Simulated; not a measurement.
System: LaAlH6, space group R-3m, 8 atoms in the cell, MgTiF6-148 type type.

```yaml
crystal:
  lattice:
    - [2.27822, 1.31533, 4.17159]
    - [-2.27822, 1.31533, 4.17159]
    - [0.00000, -2.63067, 4.17159]
  atoms:
    - { symbol: La, position: [0.50000, 0.50000, 0.50000] }
    - { symbol: Al, position: [0.00000, 0.00000, 0.00000] }
    - { symbol: H, position: [0.57308, 0.09362, 0.09362] }
    - { symbol: H, position: [0.09362, 0.09362, 0.57308] }
    - { symbol: H, position: [0.90638, 0.42692, 0.90638] }
    - { symbol: H, position: [0.90638, 0.90638, 0.42692] }
    - { symbol: H, position: [0.42692, 0.90638, 0.90638] }
    - { symbol: H, position: [0.09362, 0.57308, 0.09362] }
```

DFT, r2SCAN+rVV10, plane waves, PAW, no spin polarisation, 8×8×8 k mesh, 500 eV cutoff, Fermi-Dirac smearing of 0.03 eV.

Predict the main features of the density of states.

There is a gap; over the k points computed it is 0.84 eV (indirect; the smallest direct gap is 2.44 eV). Within the window shown, the tallest peak of the filled states lies 3.5 eV under the valence-band top, at about 3.5 states per eV and cell.

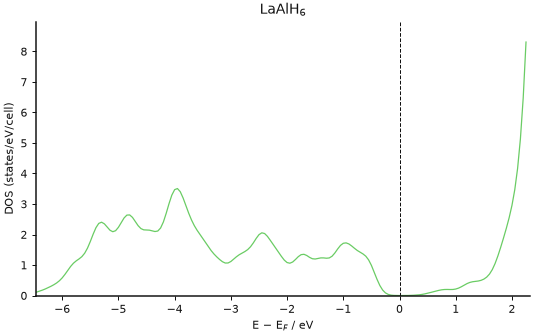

Density of states. Energies are counted from the Fermi level. The curve is built from the levels of the k mesh with Gaussians 0.3 eV wide, which also blur the band edges.

Cost: the r2SCAN+rVV10 single point behind this (8 atoms in its input) took 8.5 s (wall time) on 4 threads of Arm Neoverse V1. Launch command: `dft run input.yaml --threads 4 --pin off --max-ram 4608MiB --backend cpu --events-out ev --progress --plain --runs-dir out`. The host was shared with other jobs. The program was a development build.
